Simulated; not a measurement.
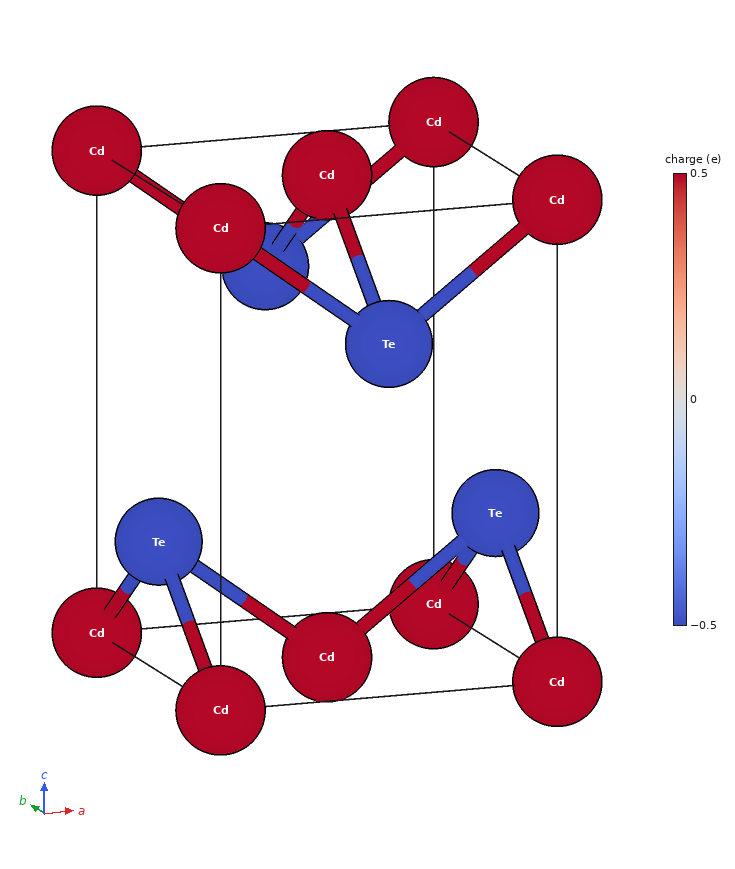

The image is a ball-and-stick drawing of a crystal, viewed slightly off an axis. The lines enclose the simulation cell; boundary atoms appear with their images. The atoms of this CdTe cell are coloured by their Bader charge.

The numbers come from DFT PBE, scalar-relativistic, plane waves, PAW, using a basis cut at 420 eV, k-point mesh 6×6×4, Gaussian smearing of 0.02 eV, no spin polarisation.

### Which element is the most positive, and which the most negative?

Most positive: Cd; most negative: Te. Charges: about Cd +0.5 e; Te -0.5 e.

Its origin is a structure type filled with these elements by a generator (whether the compound takes this form wasn't checked). Earlier steps of the study may have refined or changed the cell and positions. The program was used for an electronic-structure calculation on it.

Cost: the PBE single point behind this (4 atoms in its input) took 64 s of wall time on one thread of Arm Neoverse V2, with a peak memory of 0.66 GiB. The host was shared, so the time is rough. The program was a development build.
